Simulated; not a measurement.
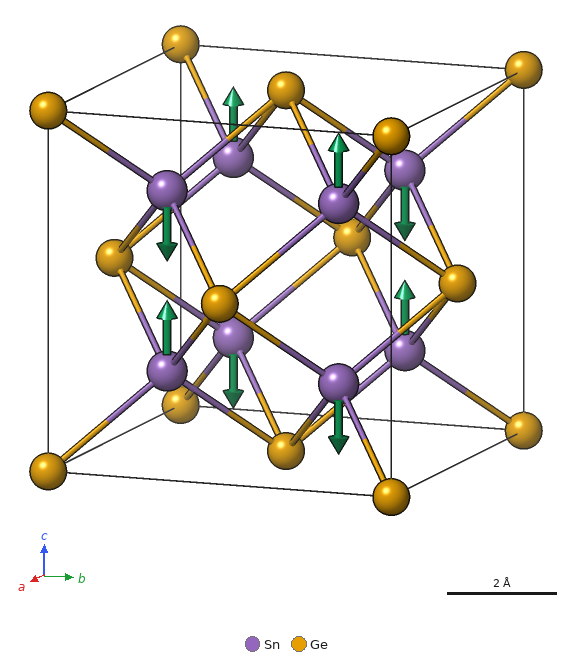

The lowest optical mode of crystalline Sn₂Ge (a generated structure), space group Fm-3m (No. 225), at the zone centre. Displacements are drawn as green arrows; their common scale and sign are arbitrary. The picture is a ball-and-stick view of the conventional cell (4 times the calculation's cell), seen slightly off an axis. Lengths and directions refer to the drawn axes.

The calculation used DFT LDA, scalar-relativistic, plane waves, PAW. (plane-wave cutoff 420 eV; k-point mesh 12 × 12 × 12; occupations fermi dirac; smearing width 0.15 eV; no spin polarisation)

The frequencies depend somewhat on the k-mesh and the smearing.

Q: Is the structure stable against all modes at this point?

A: Yes: this softest mode has a real frequency, and so have all others here. That speaks for this wave vector alone: the rest of the zone isn't judged here. This is the T₂g mode (triply degenerate; one member of the set is drawn) at 91 cm⁻¹, the lowest optical level, Raman-active by symmetry. The Ge atoms stay at rest; atoms of one kind move against one another, with no net shift of their sublattice.

The LDA phonon run behind this took 2.1 min on one thread of Arm Neoverse V1, with a peak memory of 1.4 GiB. Launch command: `dft run input.yaml --threads 1 --pin off --max-ram 3072MiB --backend cpu --events-out ev --progress --plain --runs-dir out`. The host was shared, so the time is rough. The program was a development build.
